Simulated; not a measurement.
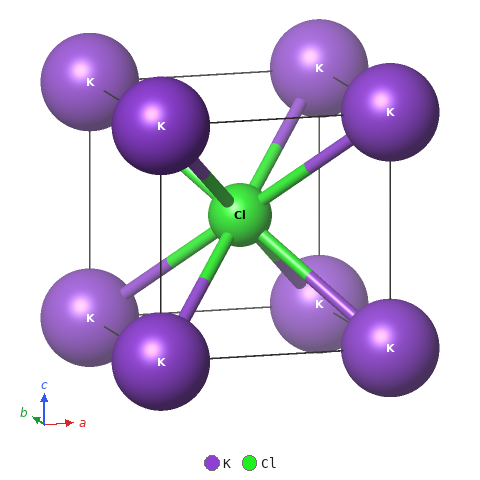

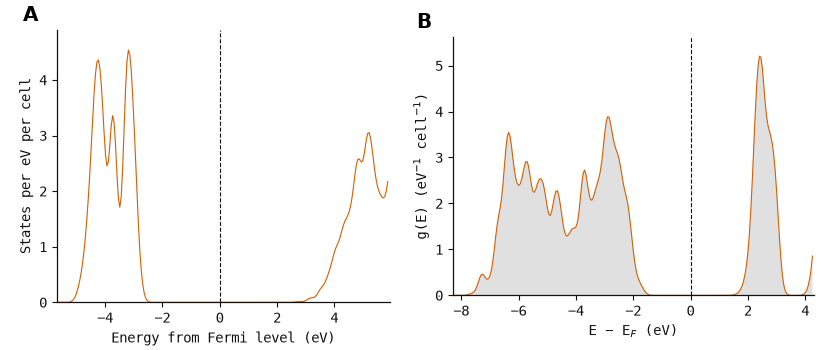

The first picture shows a structure, the second two computed total densities of states of different materials (energies from the Fermi level, put mid-gap where there is a gap; curves built from the levels of the k mesh are broadened by Gaussians of 0.3 to 0.4 eV). The structure was calculated with DFT, PBE, plane waves, PAW, no spin polarisation.

Which plot belongs to the structure shown?

A. The structure is KCl, space group Pm-3m, 2 atoms in the cell, CsCl type, hydrostatic strain −3.3%, and the calculation gives a gap of 5.5 eV. The other plot: B is ZrO2, space group Immm (No. 71), 3 atoms in the cell, fluorite type, shear (xy) strain +2.0% (PBE, gap 3.4 eV).

Timing: of two timed runs behind this (PBE single point; inputs of 2 to 3 atoms), the shorter needed 1.9 s of wall time and the longer 5.4 s, on 2 to 4 threads (processor not recorded). The program was a development build.
